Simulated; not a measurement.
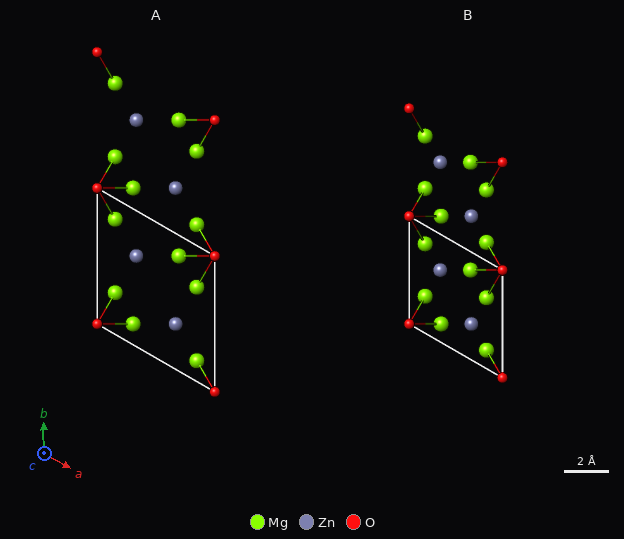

Two geometries of crystalline Mg₃Zn₂O (a generated structure, set up in P6_3/mmc) (coarse preliminary run), drawn at one scale. One is the start of a relaxation, the other its converged end. Style: ball-and-stick. Shown: the cell of the calculation, repeated 1 × 2 × 1 with one cell outlined, along the c axis.

Level of theory: DFT PBE, scalar-relativistic, plane waves, PAW. (plane-wave cutoff 420 eV; k-point mesh 6 × 6 × 2; occupations gaussian; smearing width 0.1 eV; no spin polarisation; cell and atoms relaxed; force threshold 0.04 eV/Å; at most 70 steps)

> Which of the two is the end point?

Structure A is the relaxed one. After 10 accepted moves (12 points after the start) the energy has fallen by 782 meV per atom. The largest force component goes from 1.7 to 0.019 eV/Å. Pressure: 16.16 GPa at the start and −0.04 GPa at the end. At 2 points the geometry stayed and the basis and grid were re-selected for the new cell (energy shift of 56.4 meV per atom at most each time). The largest moves relative to the cell, 0.20 Å, are those of Mg atoms. By element the largest moves are Mg 0.20 Å, Zn 0.03 Å. O stays in place. The volume changes by +21.8 %, with a = b 4.947 → 6.239 Å (+26.1 %), c 7.733 → 5.922 Å (−23.4 %). Among the contacts that change: Mg–Mg 2.405 → 3.377 Å, Zn–Zn 2.926 → 2.302 Å, Mg–Mg 2.542 → 2.862 Å, Mg–O 2.427 → 2.219 Å. Among the angles between lasting bonds that change: O–Mg–O 105.6° → 83.7°, Mg–O–Mg 116.8° → 99.7°, Mg–O–Mg 63.2° → 80.3°. The space group stays P6_3/mmc (No. 194).

Limits of the set-up: the k-point mesh may be coarse for a cell with partly filled bands; without a dispersion correction the spacing of layers or molecules that only dispersion holds together is unreliable.

The PBE cell relaxation behind this (12 atoms in its input) took 5.6 min of wall time on one thread of Intel Xeon at 2.5 GHz (Skylake/Cascade Lake), with a peak memory of 0.56 GiB. Command: `dft run input.yaml --threads 1 --pin off --max-ram 2560MiB --backend cpu --events-out ev --progress --plain --runs-dir out`. The host was shared, and the program was a development build.
